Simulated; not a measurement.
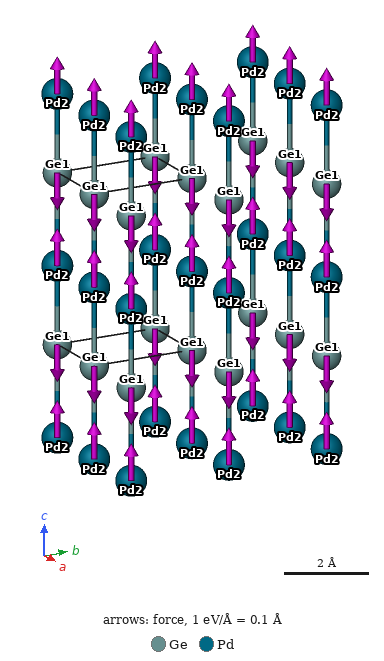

Starting geometry of a crystal of GePd (a generated structure, set up in P6mm) (coarse preliminary run) with the computed forces as purple arrows. Style: ball-and-stick. Shown: the cell of the calculation, repeated 2 × 2 × 1 with one cell outlined, slightly off an axis.

Method: DFT PBE, scalar-relativistic, plane waves, PAW.

Input
```yaml
crystal:
  lattice:
    - [3.3389914, 0.0, 0.0]
    - [-1.6694957, 2.89165137, 0.0]
    - [0.0, 0.0, 4.17902476]
  atoms:
    - { symbol: Ge, position: [0.0, 0.0, 0.99731489] }
    - { symbol: Pd, position: [0.0, 0.0, 0.4563781] }
basis:
  ecutwfc: 420
kpoints:
  mp_grid: { grid: [6, 6, 4] }
hamiltonian:
  xc: pbe
scf:
  occupations: { method: gaussian, width: 0.1 }
  lower_state_search: "off"
output:
  forces: true
  stress: true
  eigenvalues: true
relax:
  adjacent_minimum: "off"
  f_tol: 0.04
  max_steps: 70
  cell: { stress_tol: 0.4 }
```

Run as
```bash
dft run input.yaml --threads 1 --pin off --max-ram 2560MiB --backend cpu --events-out ev --progress --plain --runs-dir out
```

Q: Is this structure relaxed? If not, where do the atoms go?

A: It isn't relaxed: the largest force vector, on Ge atoms, is 9.16 eV/Å. The atoms end up moving mostly along the starting forces (cosine between the two patterns 1.00). The largest moves relative to the cell, 0.10 Å, are those of Ge1 and Pd2. Ge1 goes along −c. Largest moves by element: Ge 0.10 Å, Pd 0.10 Å. The volume changes by −13.2 %, with a = b 3.339 → 2.857 Å (−14.4 %), c 4.179 → 4.956 Å (+18.6 %). Near-neighbour distances that change, for instance: Ge1–Pd2 1.918 → 2.478 Å, Ge1–Pd2 (another image) 2.261 → 2.478 Å. The space group (tolerance 0.01 Å) goes from P6mm (No. 183) to P6/mmm (No. 191). After 7 accepted moves (10 points after the start) the energy has fallen by 2.701 eV per cell of the calculation. The largest force component goes from 9.2 to under 0.0001 eV/Å. Pressure: 31.03 GPa at the start and −0.02 GPa at the end. The line search rejected the trial step at point 5 of the run, counted from 0. The SCF was repeated twice at an unchanged geometry on a basis and grid sized afresh for the cell, which shifted the energy by 14.1 meV per cell of the calculation at most.

Limits of the set-up: the k-point mesh is coarse for a cell with partly filled bands.

Run time: the PBE cell relaxation behind this (2 atoms in its input) took 33 s of wall time on one thread of Intel Xeon Platinum 8259CL (Skylake/Cascade Lake), with a peak memory of 0.38 GiB. The host was shared, and the program was a development build.
